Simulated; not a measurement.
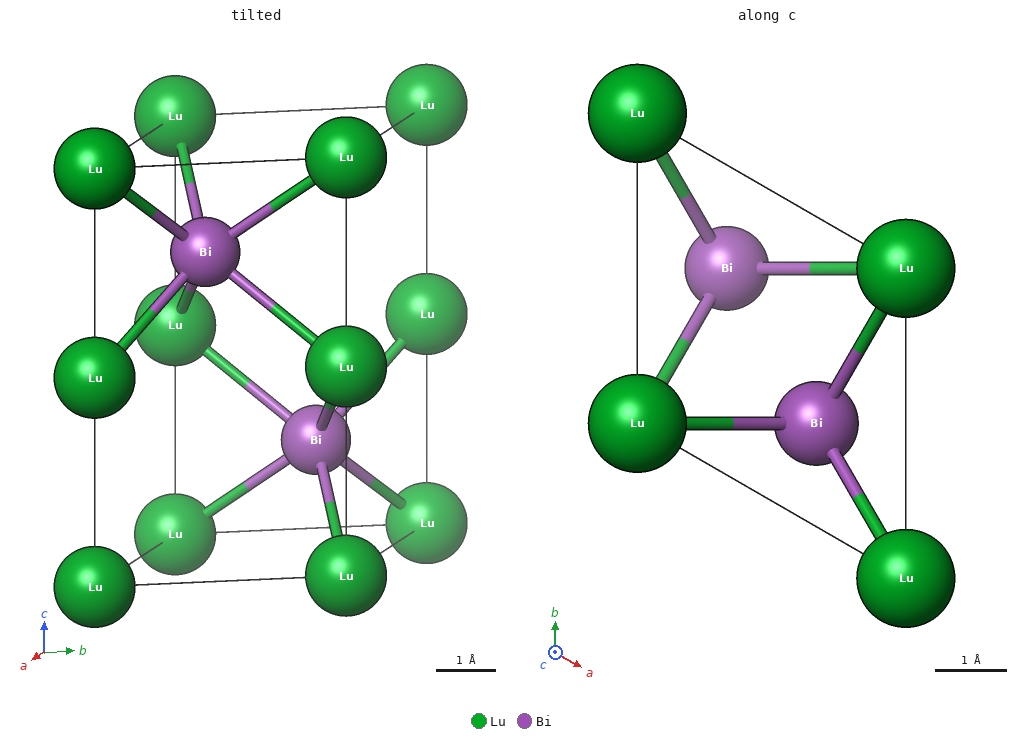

The image is a ball-and-stick drawing of a crystal, viewed slightly off an axis and along the c axis. Lines trace the edges of the conventional unit cell.

LuBi, nickel arsenide (NiAs) type, space group P6_3/mmc (No. 194), a = 4.412 Å, b = 4.412 Å, c = 7.358 Å, α = 90.00°, β = 90.00°, γ = 120.00°. Origin of the cell: a structure type filled with these elements by a generator (whether the compound takes this form wasn't checked). Earlier steps of the study, as a rule a relaxation of our own, may have changed the cell and positions, so they can lie some per cent off the listed ones. It went into a calculation with the program.

This one geometry was computed with an electronic-structure code (DFT, plane waves, PAW) at four levels of theory: r2SCAN, PBEsol, PBE with spin-orbit coupling and LDA.

**Which level gives the highest pressure at this volume, and what does that say about its equilibrium volume?**

Highest: PBE with spin-orbit coupling (-0.3 GPa), which points to the largest equilibrium volume. Lowest, with the smallest volume: LDA (-4.6 GPa). Levels within 0.5 GPa of each other can't be told apart.

**How does the band gap change with the level of theory?**

All levels give a metal.

**Collect the results in a table.**

| level | cutoff (eV) | k-mesh of the run's cell | gap (eV) | pressure (GPa) |
| --- | --- | --- | --- | --- |
| r2SCAN | 500 | 8×8×6 | metal | -1.0 |
| PBEsol | 420 | 8×8×6 | metal | -2.7 |
| PBE with spin-orbit coupling | 420 | 8×8×6 | metal | -0.3 |
| LDA | 420 | 8×8×6 | metal | -4.6 |

Gaps are taken on the k-mesh or band path of each run.

Wall times with 4 atoms in the input: PBEsol single point, 9.4 s; LDA single point, 9.9 s; r2SCAN single point, 19 s; PBE single point with spin-orbit coupling, 97 s. They ran on 2 threads of Arm Neoverse V2. Launch command: `dft run input.yaml --threads 2 --pin off --max-ram 2662MiB --backend cpu --events-out ev --progress --plain --runs-dir out`. This isn't a like-for-like benchmark. The hosts were shared, so the times are rough. The program was a development build.
